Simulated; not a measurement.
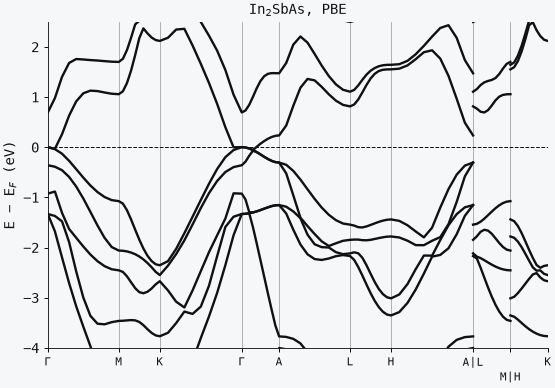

Band structure. Energies are counted from the Fermi level.

Question: What lattice type does the k path imply?

Answer: A hexagonal (primitive) lattice: the path Γ–M–K–Γ–A–L–H–A|L–M|H–K runs through the special points of its Brillouin zone.

The material is In₂SbAs (ordered alloy on wurtzite lattice), space group P3m1 (No. 156), 4 atoms in the cell, relaxed with r2SCAN; a = 4.470 Å, c = 7.360 Å (hexagonal axes).

PBE, built-in PAW set, no spin polarisation, no spin-orbit coupling, 6×6×4 k mesh, 420 eV cutoff, Fermi-Dirac smearing of 0.02 eV.

Question: Does this material conduct, going by its bands?

Answer: A metal: bands cross the Fermi level along this path.

Question: Which levels at M lie nearest to the Fermi level?

Answer: At M the nearest levels lie 1.07 eV below and 1.06 eV above the Fermi level.

Spin-orbit coupling is left out, which matters for Sb, In and As. The bands touch or lie closer than the smearing at an even electron count, and semilocal functionals can close small gaps, so the real material need not be a metal. The k mesh is thin for a metal, so its Fermi level is uncertain by some hundredths of an eV. The cell was built by a generator and needn't be a form met in nature. Bands are joined in order of energy, so crossings between the computed points show as kinks or gaps.

Time and hardware: the PBE band structure behind this (4 atoms in its input) took 26 s on 2 threads (processor not recorded). The program was a development build.
